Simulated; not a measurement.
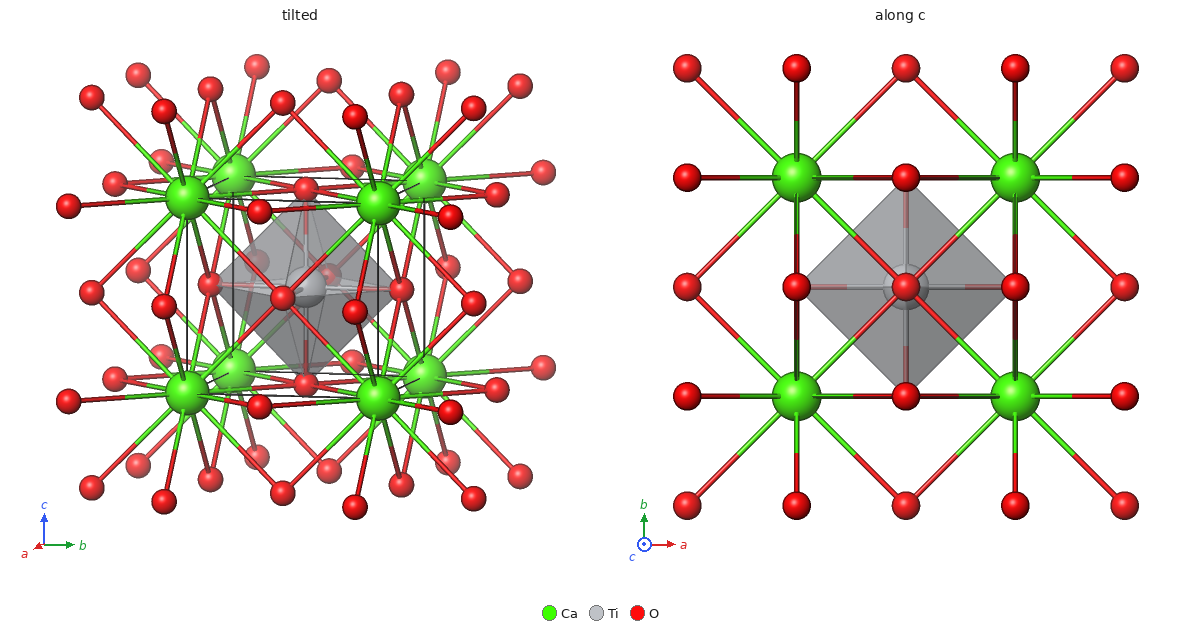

An orthographic polyhedral view of the structure, slightly off an axis and along the c axis. Thin lines show the conventional unit cell, with boundary atoms drawn in all their periodic places. Some neighbours outside the box are added.

CaTiO3, cubic perovskite, space group Pm-3m (No. 221), a = 3.852 Å, b = 3.852 Å, c = 3.852 Å, α = 90.00°, β = 90.00°, γ = 90.00°. Starting structure: a structure type filled with these elements by a generator (whether the compound takes this form wasn't checked). Earlier steps of the study, as a rule a relaxation of our own, may have changed the cell and positions, so they can lie some per cent off the listed ones. An electronic-structure calculation with the program was run on it.

This one geometry was computed with an electronic-structure code (DFT, plane waves, PAW) at three levels of theory: r2SCAN, HSE06 and PBE. It was relaxed beforehand with r2SCAN.

> Which level gives the highest pressure at this volume, and what does that say about its equilibrium volume?

Highest: PBE (4.3 GPa), which points to the largest equilibrium volume. Lowest, with the smallest volume: HSE06 (-1.4 GPa). Levels within 0.5 GPa of each other can't be told apart.

> How does the band gap change with the level of theory?

PBE: a gap of 1.93 eV, indirect; r2SCAN: a gap of 2.32 eV, indirect; HSE06: a gap of 3.39 eV, indirect.

> Collect the results in a table.

| level | cutoff (eV) | k-mesh of the run's cell | gap (eV) | pressure (GPa) |
| --- | --- | --- | --- | --- |
| r2SCAN | 500 | 6×6×6 | 2.32 | 0.0 |
| HSE06 | 420 | 4×4×4 | 3.39 | -1.4 |
| PBE | 420 | 6×6×6 | 1.93 | 4.3 |

Gaps are taken on the k-mesh, the band path or extra points of each run.

Wall time of the runs with 5 atoms in the input: PBE single point, 1.1 s on 2 threads; r2SCAN single point, 2.3 s on 2 threads; HSE06 single point, 22 s on one NVIDIA H100 GPU, with 2 threads. They ran on 2 threads of AMD EPYC 7R13 (Zen 3), plus one NVIDIA H100 GPU for one of the runs. Each time covers all that its run computed. The hosts were shared with other jobs. The program was a development build.
